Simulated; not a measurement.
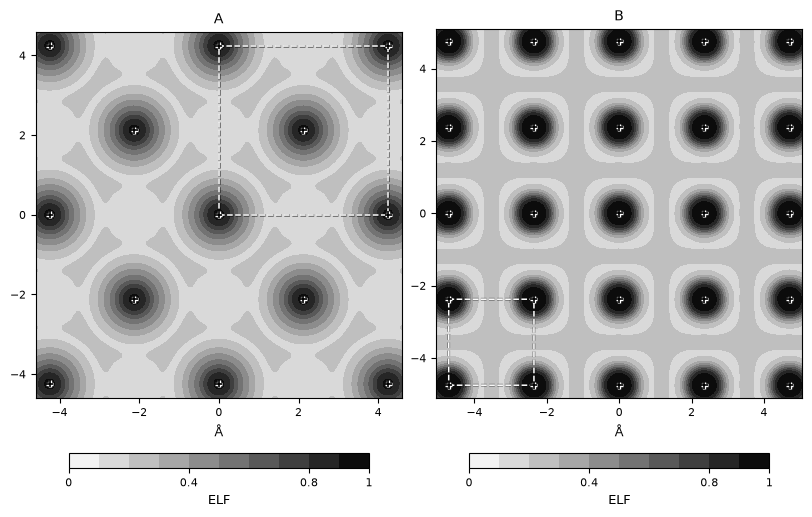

The ELF of 2 systems, each on a plane through atoms (crosses mark nuclei in the plane).

These are results of DFT, LDA (PW92), plane waves (420 eV) with PAW, scalar-relativistic, not measurements.

System 1: Cd, the (010) plane of the conventional cell. Space group Fm-3m; set up as Cd, fcc; a generated structure, not necessarily the stable one; changed on purpose from its base cell (volume × 0.96); computed pressure about 3 GPa in this cell.

System 2: Co, the (010) plane of the conventional cell. Space group Cmcm; set up as Co, beta-Sn type; a generated structure, not necessarily the stable one; a base cell at its own volume; computed without spin polarisation.

```xyz
4
Lattice="0.3533 0.3533 -2.3021 -5.1041 5.1041 0.0000 1.6420 1.6420 0.5039" Properties=species:S:1:pos:R:3 pbc="T T T"
Co   -3.0020    5.8183   -0.7731
Co   -0.6266    3.0896    0.3779
Co   -0.1068    1.2811   -1.0251
Co   -2.8355    3.6565    0.1260
```

Q: Match each panel to its system.

A: Panel A is system 1, Cd: the plane holds Cd. Cd–Cd (3.00 Å): the ELF is about 0.20 at the midpoint: no localised pair shows between them. Panel B is system 2, Co: the plane holds Co. Co–Co (2.38 Å): the ELF is about 0.30 at the midpoint; no localised pair shows between them.

Time and hardware: of two timed runs behind this, the shorter took 1.2 s of wall time and the longer 40 s, on 2 threads (processor not recorded). The program was a development build.
